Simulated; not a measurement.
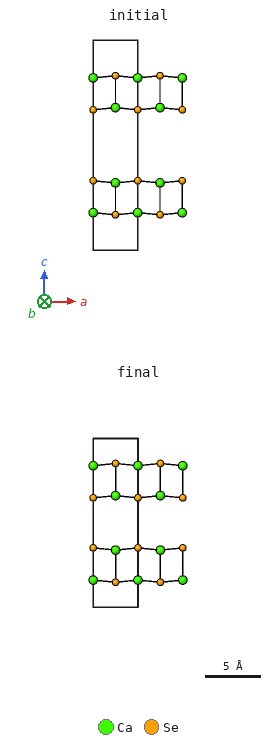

The structure of a crystal of CaSe (built on the HgF-139 type type) before (top) and after (bottom) a relaxation, at one scale.

Style: ball-and-stick. Shown: the conventional cell (2 times the calculation's cell), repeated 2 × 1 × 1 with one cell outlined, along the b axis. Lengths and directions refer to the drawn axes.

Computed with DFT, r2SCAN+rVV10, plane waves, PAW. (plane-wave cutoff 500 eV; k-point mesh 8 × 8 × 8; occupations fermi dirac; smearing width 0.03 eV; no spin polarisation; cell and atoms relaxed; force threshold 0.01 eV/Å; at most 120 steps)

Describe what moved and what it gained.

Answer. After 8 accepted moves (9 points after the start) the energy has fallen by 60.2 meV per cell of the calculation. Largest force component: 0.1 eV/Å at the start, 0.0011 eV/Å at the end. Pressure: 0.70 GPa at the start and 0.02 GPa at the end. The SCF was repeated once at an unchanged geometry on a basis and grid sized afresh for the cell, which shifted the energy by 0.8 meV per cell of the calculation at most. The largest moves relative to the cell, 0.32 Å, are those of Se atoms. Largest moves by element: Se 0.32 Å, Ca 0.28 Å. Cell: a = b 4.065 → 4.088 Å (+0.6 %), c 19.164 → 15.406 Å (−19.6 %). Volume −18.7 %. Some distances before and after: Ca–Se 2.911 → 2.936 Å, Ca–Se 2.881 → 2.898 Å. The space group stays I4/mmm (No. 139).

Cost: the r2SCAN+rVV10 relaxation behind this (4 atoms in its input) needed 4.3 min on 2 threads of AMD EPYC 7R13 (Zen 3), with a peak memory of 1.4 GiB. Launch command: `dft run input.yaml --threads 2 --pin off --max-ram 20275MiB --backend cpu --events-out ev --progress --plain --runs-dir out`. The host was shared with other jobs. The program was a development build.
